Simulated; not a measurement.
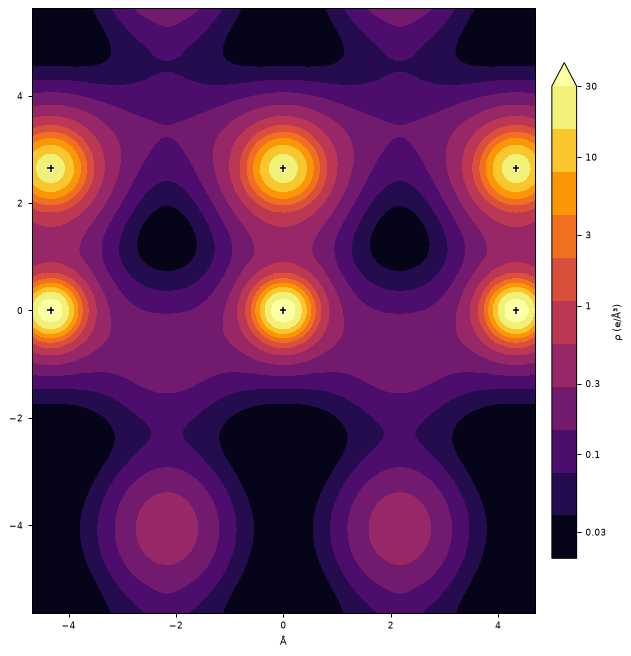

The valence charge density (pseudo) on a plane through atoms (crosses mark nuclei in the plane).

Computed with DFT, r2SCAN, plane waves, PAW.

Candidates:
A. GaSb, a = 4.34 Å, b = 4.34 Å, c = 10.56 Å, α = 90.00°, β = 90.00°, γ = 120.00°. Space group R3m; started from the zincblende prototype, which need not be the ambient phase; changed on purpose from its base cell (shear 111 strain -0.6%).
B. SiC, a = 2.58 Å, b = 3.36 Å, c = 4.94 Å, α = 90.00°, β = 90.00°, γ = 90.00°. Space group Pmma; started from the ordered alloy on diamond lattice prototype, which need not be the ambient phase.

> Which system is this?

Candidate A: GaSb on the (100) plane of the conventional cell, which holds Ga and Sb. Ga–Sb (2.65 Å): the density is about 0.43 e/Å³ at the midpoint.

Cost: of two timed runs behind this (r2SCAN single point; inputs of 2 to 4 atoms), the shorter took 2.2 s of wall time and the longer 2.7 s, on 2 to 4 threads (processor not recorded). The program was a development build.
